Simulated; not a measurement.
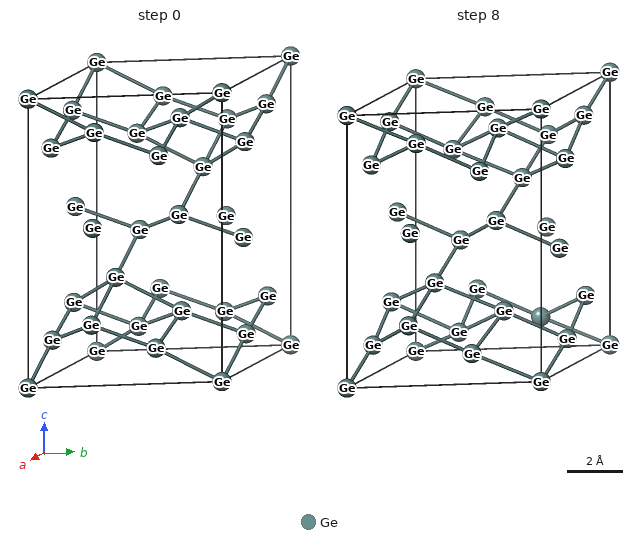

The structure of crystalline Ge (a generated structure, set up in R-3) before (left) and after (right) a relaxation, at one scale.

The picture is a ball-and-stick view of the conventional cell (3 times the calculation's cell), seen slightly off an axis. Lengths and directions refer to the drawn axes.

Method: DFT PBE, scalar-relativistic, plane waves, PAW. (plane-wave cutoff 420 eV; k-point mesh 6 × 6 × 6; occupations gaussian; smearing width 0.1 eV; no spin polarisation; cell and atoms relaxed; force threshold 0.01 eV/Å; at most 80 steps)

Q: Describe what moved and what it gained.

A: After 5 accepted moves (8 points after the start) the energy has fallen by 13.5 meV per atom. The largest force component goes from 0.14 to 0.0021 eV/Å. Pressure: 0.24 GPa at the start and 0.00 GPa at the end. The line search rejected the trial steps at points 3, 5 of the run, counted from 0. The SCF was repeated once at an unchanged geometry on a basis and grid sized afresh for the cell, which shifted the energy by 0.2 meV per atom at most. The largest moves relative to the cell, 0.17 Å, are those of Ge atoms. The drawn cell changes as follows: a = b 7.207 → 7.220 Å (+0.2 %), c 10.809 → 10.199 Å (−5.6 %); the volume changes by −5.3 %. Near-neighbour distances that change, for instance: Ge–Ge 2.577 → 2.734 Å, Ge–Ge 2.590 → 2.652 Å, Ge–Ge 2.788 → 2.801 Å. Bond angles that change, for instance: Ge–Ge–Ge 103.8° → 94.0°, Ge–Ge–Ge 99.3° → 105.0°, Ge–Ge–Ge 80.7° → 75.0°. The space group stays R-3 (No. 148).

Timing: the PBE cell relaxation behind this (7 atoms in its input) took 1.7 min of wall time on one thread of Intel Xeon Platinum 8559C (Emerald Rapids), with a peak memory of 0.64 GiB. Command: `dft run input.yaml --threads 1 --pin off --max-ram 2560MiB --backend cpu --events-out ev --progress --plain --runs-dir out`. The host was shared, and the program was a development build.
